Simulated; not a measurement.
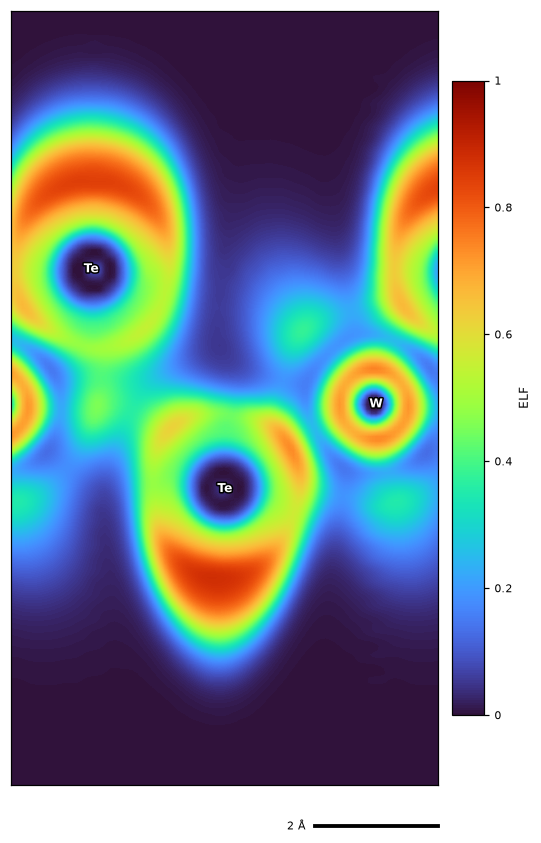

Te$_{2}$W. ELF on the (100) plane of the calculation cell, a cut from vacuum to vacuum.

These are results of DFT PBE, spin-orbit coupling, plane waves, PAW, not measurements.

In a PAW calculation such maps are meaningful between the atoms, not at the nuclei.

Q: Describe what can be read from this map.

A:
- The plane passes through Te and W nuclei.
- Te–W (2.82 Å): the ELF peaks at about 0.75 between the atoms.
- The features right at W lie inside the PAW spheres, where the map follows smoothed inner orbitals and isn't to be read closely.

The PBE single point with spin-orbit coupling behind this needed 56 s of wall time on 8 threads of Intel Xeon 6975P-C (Granite Rapids). Shared host; development build.
